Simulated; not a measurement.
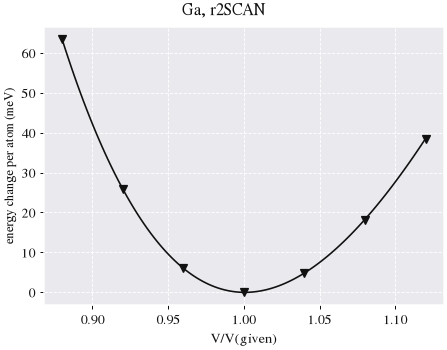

The picture above shows the energy change per atom against V/V(given) for Ga, space group Pm-3m (No. 221).

Structure:
```yaml
crystal:
  lattice:
    - [2.67062, 0.00000, 0.00000]
    - [0.00000, 2.67062, 0.00000]
    - [0.00000, 0.00000, 2.67062]
  atoms:
    - { symbol: Ga, position: [0.00000, 0.00000, 0.00000] }
```

Method: plane-wave DFT, scalar-relativistic PAW made under PBE with cores redone for the functional, no dispersion; the given relaxed cell is scaled uniformly, energy at zero smearing counts from the unscaled cell, pressure at the given Fermi-Dirac smearing is positive in compression. Level: r2SCAN, no spin polarisation.

```csv
setting,value
wave cutoff,500 eV
smearing width,0.1 eV
k mesh,13×13×13
```

V(given) is 19.05 Å³/atom.

From this curve and the settings, what does the calculation give for the pressure at the same points?

The pressure falls from 10.12 GPa at V/V(given) 0.88 to −4.80 GPa at 1.12, and changes sign near 1.00.

```json
{"V/V(given)": "0.88", "pressure (GPa)": "10.12"}
{"V/V(given)": "0.92", "pressure (GPa)": "5.97"}
{"V/V(given)": "0.96", "pressure (GPa)": "2.72"}
{"V/V(given)": "1.00", "pressure (GPa)": "0.16"}
{"V/V(given)": "1.04", "pressure (GPa)": "-1.88"}
{"V/V(given)": "1.08", "pressure (GPa)": "-3.51"}
{"V/V(given)": "1.12", "pressure (GPa)": "-4.80"}
```

Run times: 7 timed runs behind this (r2SCAN equation of state) took 3.5 to 6 s of wall time each (median 4.2 s), on one thread of Intel Xeon Platinum 8259CL (Skylake/Cascade Lake). Launch command: `dft run input.yaml --threads 1 --pin off --max-ram 3584MiB --backend cpu --events-out ev --progress --plain --runs-dir out`. The hosts were shared, so the times are rough. The program was a development build.
